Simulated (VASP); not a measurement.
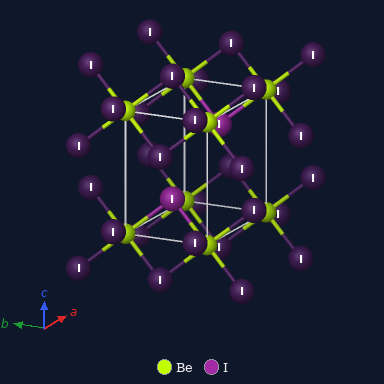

The structure above is drawn in ball-and-stick style and viewed from a general direction. The edges of the conventional unit cell are marked. Atoms just outside the outline that bond to atoms inside are added, in fainter colours.

BeI₂, space group P-3m1 (No. 164), a = 3.87 Å, b = 3.87 Å, c = 6.72 Å, α = 90.00°, β = 90.00°, γ = 120.00°.

Method used: VASP, DFT, PBE, plane waves, PAW. It ran with a basis cut at 520 eV, k-grid 12×12×4, Fermi-Dirac smearing of 0.02 eV.

Question: Is the electronic structure metallic or gapped?

Answer: A semiconductor at this level, with a gap of 2.45 eV, indirect; the smallest direct gap is 2.96 eV.

Question: Give the pressure and its sign.

Answer: The computed pressure is -0.1 GPa, close to zero. The stress isn't hydrostatic: its largest component is 0.6 GPa in size.

Starting structure: a structure type filled with these elements by a generator (whether the compound takes this form wasn't checked). The cell was then strained or its atoms displaced on purpose. It was run through VASP as a DFT input.

Timing: the PBE single point behind this (3 atoms in its input) needed 80 s of wall time on one MPI rank of Intel Xeon Platinum 8488C. The command was `mpirun -np 1 vasp_std`. The host was shared, so the time is rough.
